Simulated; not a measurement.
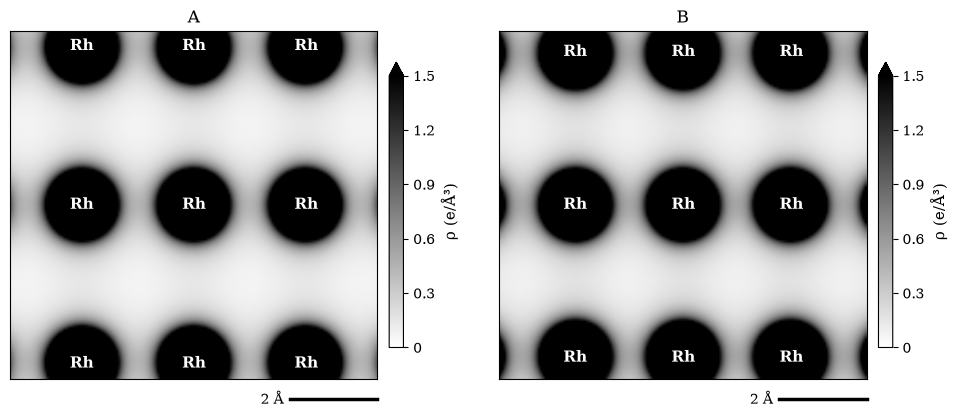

Rh. The valence electron density of two cells that differ in size, on the (110) plane of each (indices in the axes of the calculation cell), at one length scale and on one colour scale; one has 15.3 and the other 17.1 Å³ an atom.

The calculation used DFT, LDA (PW92), plane waves (420 eV) with PAW, scalar-relativistic.

Core electrons are frozen (PAW), and the valence fields are smoothed inside the atomic spheres.

The larger cell:

```
Rh
1.0
     2.57652    0.00000    0.00000
     0.00000    2.57652    0.00000
     0.00000    0.00000    2.57652
Rh
1
Direct
  0.00000 0.00000 0.00000
```

The smaller cell: a = 2.481 Å, b = 2.481 Å, c = 2.481 Å, α = 90.00°, β = 90.00°, γ = 90.00°.

Question: Which is the denser cell? Describe the effect of the change.

Answer: Panel B is the smaller cell, by 11 % in volume. From the larger cell to the smaller, Rh–Rh goes from 2.58 to 2.48 Å, and the density at its midpoint from 0.44 to 0.53 e/Å³; the pressure goes from −20 to −0.2 GPa.

Cost: of two timed runs behind this, the shorter needed 1.5 s of wall time and the longer 1.6 s, on 2 threads of Intel Xeon Platinum 8375C (Ice Lake). The hosts were shared with other jobs. The program was a development build.
